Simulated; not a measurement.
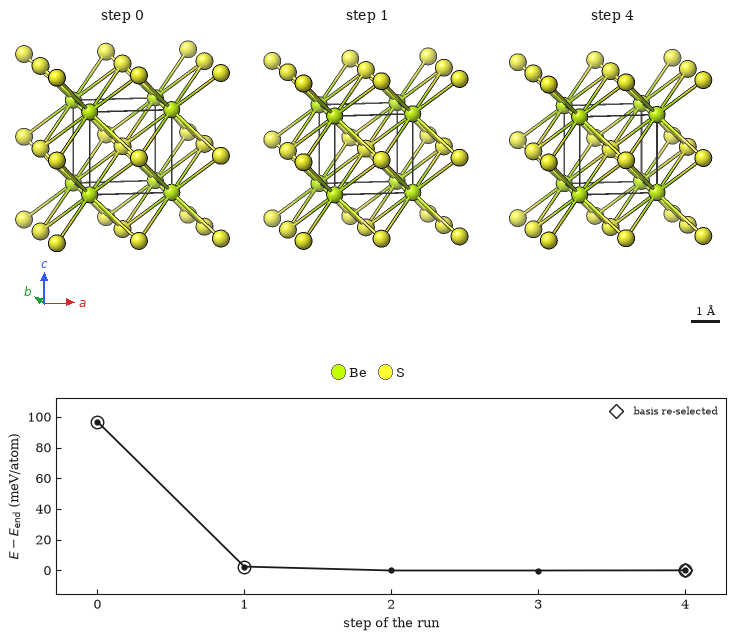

Frames of a relaxation of crystalline BeS (built on the CsCl-221 type type), marked on the history of the run. Style: ball-and-stick. Shown: the cell of the calculation, slightly off an axis.

Level of theory: DFT, PBEsol, plane waves, PAW. (plane-wave cutoff 420 eV; k-point mesh 8 × 8 × 8; occupations fermi dirac; smearing width 0.03 eV; no spin polarisation; cell and atoms relaxed; force threshold 0.01 eV/Å; at most 120 steps)

Q: Describe the path.

A: The atoms keep their places relative to the cell (all moves are under 0.005 Å). Cell: a = b = c 3.068 → 2.890 Å (−5.8 %). Volume −16.4 %. Some distances before and after: Be–S 2.657 → 2.503 Å. The space group stays Pm-3m (No. 221). The energy falls by 96.9 meV per atom in 3 accepted moves (4 points after the start). All forces vanish by symmetry, so only the cell relaxes. The pressure goes from −11.85 to −0.02 GPa. The SCF was repeated once at an unchanged geometry on a basis and grid sized afresh for the cell, which shifted the energy by 0.1 meV per atom at most. Energy changes below include the shifts from bases selected anew. From step 0 to 1: volume −13.9 %, energy −94.5 meV per atom. From step 1 to 4: volume −2.9 %, energy −2.4 meV per atom.

```json
{"step": "0", "E − E(0), meV/atom": "0.00", "pressure, GPa": "-11.85", "volume, Å³/atom": "14.440", "note": ""}
{"step": "1", "E − E(0), meV/atom": "-94.46", "pressure, GPa": "-2.15", "volume, Å³/atom": "12.430", "note": ""}
{"step": "2", "E − E(0), meV/atom": "-97.01", "pressure, GPa": "0.09", "volume, Å³/atom": "12.059", "note": ""}
{"step": "3", "E − E(0), meV/atom": "-97.02", "pressure, GPa": "-0.01", "volume, Å³/atom": "12.073", "note": ""}
{"step": "4", "E − E(0), meV/atom": "-96.91", "pressure, GPa": "-0.02", "volume, Å³/atom": "12.073", "note": "same geometry, new basis"}
```

Run time: the PBEsol relaxation behind this (2 atoms in its input) took 1.3 s of wall time on 2 threads of AMD EPYC 7R13 (Zen 3), with a peak memory of 0.49 GiB. Launch command: `dft run input.yaml --threads 2 --pin off --max-ram 20275MiB --backend cpu --events-out ev --progress --plain --runs-dir out`. The host was shared, so the time is rough. The program was a development build.
